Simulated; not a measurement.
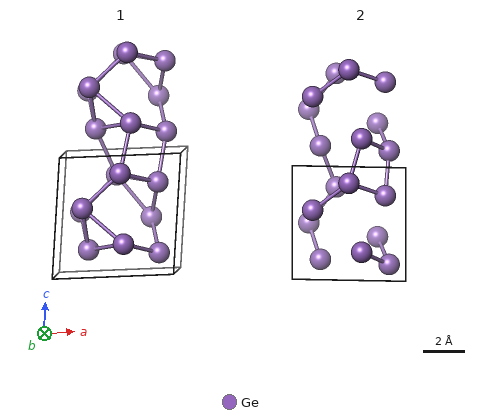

Two geometries of solid Ge (a generated structure, set up in R32) (coarse preliminary run), drawn at one scale. One is the start of a relaxation, the other its converged end. A ball-and-stick model of the cell of the calculation, repeated 1 × 1 × 2 with one cell outlined, seen along the b axis.

Level of theory: DFT PBE, scalar-relativistic, plane waves, PAW. Set-up: plane-wave cutoff 420 eV; k-point mesh 3 × 3 × 3; occupations gaussian; smearing width 0.1 eV; no spin polarisation; cell and atoms relaxed; force threshold 0.04 eV/Å; at most 70 steps.

Question: Which one is relaxed?

Answer: Structure 1 is the relaxed one. The energy falls by 4.620 eV per cell of the calculation in 7 accepted moves (10 points after the start). Largest force component: 2 eV/Å at the start, 0.0076 eV/Å at the end. The pressure goes from 22.80 to 0.03 GPa. The line search rejected the trial step at point 5 of the run, counted from 0. The SCF was repeated twice at an unchanged geometry on a basis and grid sized afresh for the cell, which shifted the energy by 89.5 meV per cell of the calculation at most. The largest moves relative to the cell, 0.32 Å, are those of Ge atoms. The drawn cell changes as follows: a = b = c 5.596 → 5.987 Å (+7.0 %), α 91.1° → 84.2°, β 91.1° → 84.2°, γ 91.1° → 84.2°; the volume changes by +20.8 %. Near-neighbour distances that change, for instance: Ge–Ge 3.209 → 2.707 Å, Ge–Ge 2.317 → 2.705 Å, Ge–Ge 2.288 → 2.570 Å, Ge–Ge 2.313 → 2.577 Å. Among the angles between lasting bonds that change: Ge–Ge–Ge 124.4° → 113.9°, Ge–Ge–Ge 101.9° → 109.4°, Ge–Ge–Ge 87.5° → 94.8°. The space group stays R32 (No. 155). Cost: 2.2 min on 1 thread of Arm Neoverse V1, on a shared host, peak memory 0.44 GiB.

Limits of the set-up: the k-point mesh may be coarse for a cell with partly filled bands.
